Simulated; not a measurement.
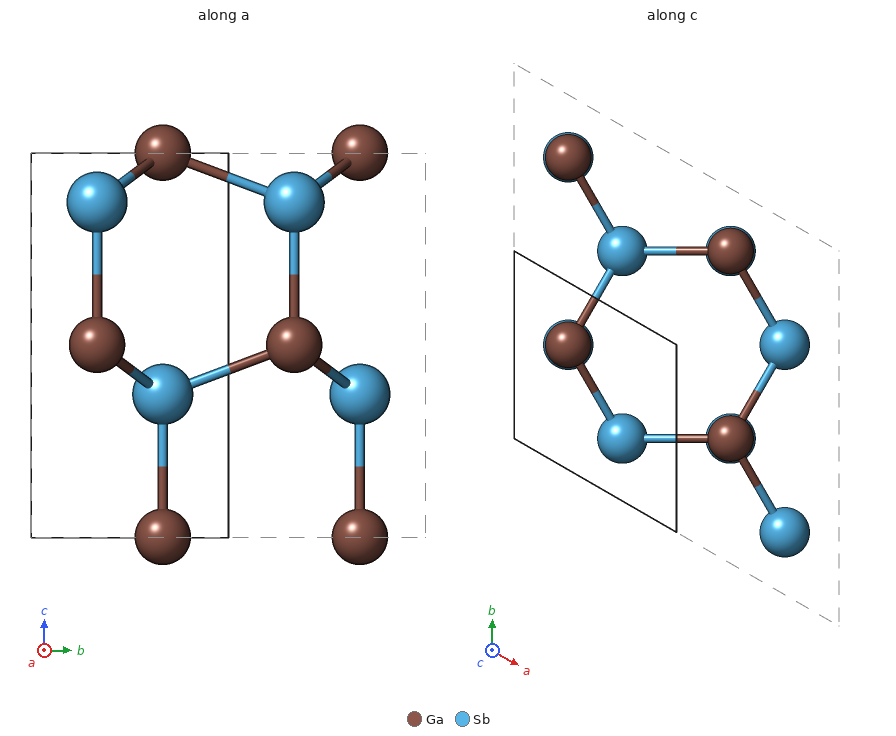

We look at a ball-and-stick model of the crystal along the a axis and along the c axis. A 2×2×1 array of cells is drawn; the conventional unit cell has the solid edges.

GaSb, space group P6_3mc (No. 186), a = 4.32 Å, b = 4.32 Å, c = 7.30 Å, α = 90.00°, β = 90.00°, γ = 120.00°.

The calculation used DFT, HSE06, plane waves, PAW, with a kinetic-energy cutoff of 420 eV, Brillouin-zone sampling on a 6×6×4 mesh, Fermi-Dirac smearing of 0.02 eV, no spin polarisation.

**What does the calculation say: metal or gapped?**

A semiconductor at this level, with a gap of 0.45 eV, direct.

**Give the pressure and its sign.**

The computed pressure is -1.1 GPa (stretched: it would shrink). The stress isn't hydrostatic: its largest component is 2.7 GPa in size.

Origin of the cell: a structure type filled with these elements by a generator (whether the compound takes this form wasn't checked). The cell was then strained or its atoms displaced on purpose. A calculation with the program used it as input.

The HSE06 single point behind this (4 atoms in its input) needed 3.2 min (wall time) on 2 threads (processor not recorded). Command: `dft run input.yaml --threads 2 --pin off --max-ram 2211MiB --backend cpu --events-out ev --progress --plain --runs-dir out`. The program was a development build.
